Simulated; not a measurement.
```cif
data_structure
_symmetry_space_group_name_H-M 'P 1'
_symmetry_Int_Tables_number 1
_cell_length_a 2.5560
_cell_length_b 2.5560
_cell_length_c 94.7580
_cell_angle_alpha 90.000
_cell_angle_beta 90.000
_cell_angle_gamma 120.000
_cell_volume 536.13
loop_
_atom_site_label
_atom_site_type_symbol
_atom_site_fract_x
_atom_site_fract_y
_atom_site_fract_z
_atom_site_occupancy
Cu1 Cu 0.00000 0.00000 0.08443 1
Cu2 Cu 0.33333 0.66667 0.10645 1
Cu3 Cu 0.66667 0.33333 0.12847 1
Cu4 Cu 0.00000 0.00000 0.15050 1
Cu5 Cu 0.33333 0.66667 0.17252 1
Cu6 Cu 0.66667 0.33333 0.19455 1
Cu7 Cu 0.00000 0.00000 0.21657 1
Cu8 Cu 0.33333 0.66667 0.23860 1
Cu9 Cu 0.66667 0.33333 0.26062 1
Cu10 Cu 0.00000 0.00000 0.28265 1
Cu11 Cu 0.33333 0.66667 0.30467 1
Cu12 Cu 0.66667 0.33333 0.32670 1
Cu13 Cu 0.00000 0.00000 0.34872 1
Cu14 Cu 0.33333 0.66667 0.37074 1
Cu15 Cu 0.66667 0.33333 0.39277 1
Cu16 Cu 0.00000 0.00000 0.41479 1
Cu17 Cu 0.33333 0.66667 0.43682 1
Cu18 Cu 0.66667 0.33333 0.45884 1
```

Computed without spin polarisation.

Level of theory: DFT LDA, scalar-relativistic, plane waves, PAW.

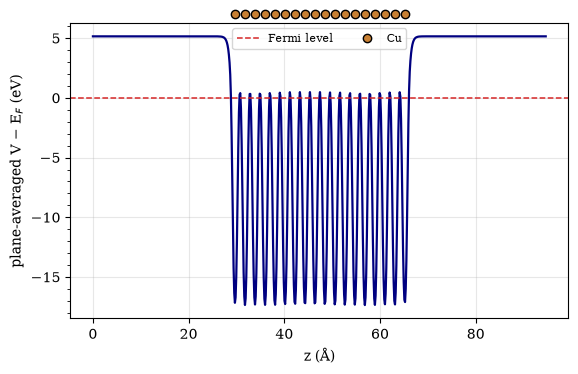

Cu (slab). Plane average of the electrostatic potential (local pseudopotential plus Hartree) felt by an electron across the slab. Circles mark the heights of the atoms.

In a PAW calculation such maps are meaningful between the atoms, not at the nuclei.

### What is the work function?

The potential is flat in the vacuum, 5.15 eV above the Fermi level; this is the work function, the same on both faces.

### How thick is the slab, and how wide the vacuum?

The outermost nuclei are 35.5 Å apart, in 18 atomic planes; the rest of the cell's height, 59.3 Å, is vacuum.

Timing: the LDA single point behind this (18 atoms in its input) took 96 s on 8 threads of Arm Neoverse V2, with a peak memory of 6.2 GiB. Command: `dft run input.yaml --threads 8 --pin off --max-ram 30720MiB --backend cpu --events-out ev --progress --plain --runs-dir out`. The host was shared, so the time is rough. The program was a development build.
